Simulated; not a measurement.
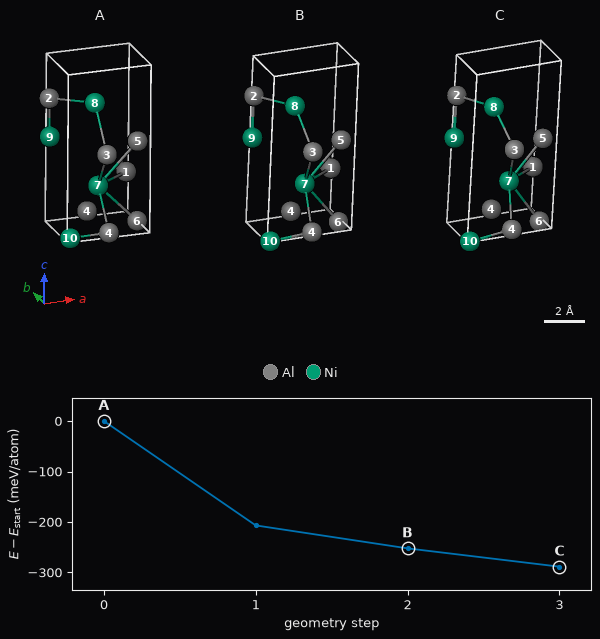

Frames of a relaxation of crystalline Al₃Ni₂ (a generated structure, set up in P1) (coarse preliminary run), marked on the history of the run. The picture is a ball-and-stick view of the cell of the calculation, seen slightly off an axis.

The calculation used DFT PBE, scalar-relativistic, plane waves, PAW. (plane-wave cutoff 420 eV; k-point mesh 6 × 6 × 4; occupations gaussian; smearing width 0.2 eV; no spin polarisation; cell and atoms relaxed; force threshold 0.025 eV/Å; at most 60 steps)

> Describe the path.

The run was cut off at its time limit before it had confirmed the relaxation, so the last structure need not be the relaxed one. Over 3 geometry steps the energy falls by 289 meV per atom. Largest force component: 5.6 eV/Å at the start, 0.47 eV/Å at the end. The pressure goes from 7.53 to 0.43 GPa. The atom that moves furthest relative to the cell is Ni8 (0.52 Å roughly along [−3 0 −1]). Largest moves by element: Ni 0.52 Å, Al 0.24 Å. The volume changes by +3.4 %, with a 4.293 → 4.421 Å (+3.0 %), b 4.335 → 4.384 Å (+1.1 %), c 8.764 → 8.804 Å (+0.5 %), α 91.7° → 94.1°, β 87.1° → 82.2°, γ 89.3° → 87.1°. Some distances before and after: Al6–Ni8 3.036 → 2.672 Å, Al2–Ni10 2.548 → 2.187 Å, Al3–Ni8 2.904 → 2.588 Å, Al1–Ni10 1.945 → 2.238 Å. Among the angles between lasting bonds that change: Al2–Ni8–Al3 118.0° → 137.6°, Ni7–Al4–Ni10 91.3° → 106.6°, Al1–Ni7–Al6 63.9° → 78.1°. The space group stays P1 (No. 1). The run took 7.2 min on 1 thread of Arm Neoverse V1, with other jobs on the host, peak memory 0.71 GiB. From step 0 to 2: Ni8 moves most (0.30 Å), volume +1.8 %, energy −252 meV per atom. From step 2 to 3: Ni8 moves most (0.21 Å), volume +1.5 %, energy −36.3 meV per atom.

| step | E − E(0), meV/atom | largest force component, eV/Å | pressure, GPa | volume, Å³/atom |
| --- | --- | --- | --- | --- |
| 0 | 0.00 | 5.6097 | 7.53 | 16.283 |
| 1 | -206.74 | 1.6136 | 2.06 | 16.458 |
| 2 | -252.25 | 0.5223 | 1.33 | 16.578 |
| 3 | -288.51 | 0.4669 | 0.43 | 16.834 |

Limits of the set-up: an element that often carries a moment was run without spin polarisation.
